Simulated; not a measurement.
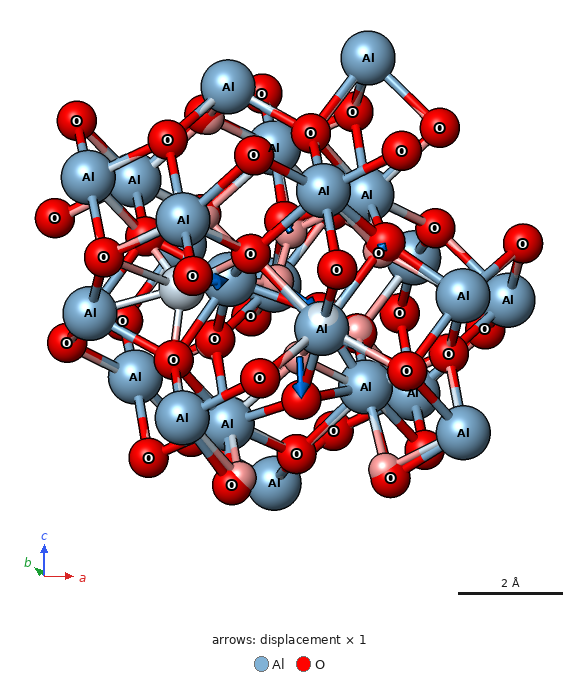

This is a relaxation of a defect cell of composition Al$_{48}$O$_{73}$ (cell charge −1). The starting structure is drawn faded, the final one solid; blue arrows show the displacements, at their true length.

The picture is a ball-and-stick view of the atoms within 5.0 Å of the atom that moves most (axes of the cell of the calculation (origin shifted)), seen slightly off an axis.

Computed with DFT, PBEsol, PAW, plane waves. Settings: plane-wave cutoff 420 eV; k-point mesh 1 × 1 × 1; mesh shifted by (0.25, 0.25, 0.25); collinear spin; atoms relaxed in a fixed cell; force threshold 0.03 eV/Å; at most 80 steps.

Question: What did the optimiser do to the structure, and how much energy did it gain?

Answer: Over 11 geometry steps the energy falls by 21.887 eV per cell of the calculation. Largest force component: 28 eV/Å at the start, 0.015 eV/Å at the end. The largest moves, 1.08 Å, are those of Al and O atoms. By element the largest moves are O 1.08 Å, Al 1.07 Å. The cell doesn't change. Some distances before and after: O–O 1.155 → 2.160 Å, Al–Al 1.821 → 2.817 Å, Al–O 2.294 → 3.250 Å, Al–O 2.802 → 1.885 Å. New near contacts form, among them: Al–O (2.42 → 1.96 Å), Al–O (2.70 → 1.99 Å), Al–O (2.76 → 1.86 Å), Al–O (2.80 → 1.89 Å). Near contacts open, among them: Al–O (2.29 → 3.25 Å), O–O (1.16 → 2.16 Å). Bond angles that change, for instance: O–Al–O 99.2° → 169.0°, O–Al–O 135.0° → 86.1°, Al–O–Al 153.4° → 118.3°.

Limits of the set-up: the cell is charged, on a uniform background, and energies carry no finite-size correction.

The PBEsol relaxation behind this (121 atoms in its input) took 14 s of wall time on one NVIDIA GB200 GPU, with 8 threads of Arm Neoverse V2. Launch command: `dft run in.yaml --threads 8 --pin off --max-ram 118750MiB --runs-dir r --events-out ev --progress --plain --backend cuda --devices 0, --max-vram 170GiB`. The host was shared, so the time is rough. The program was a development build.
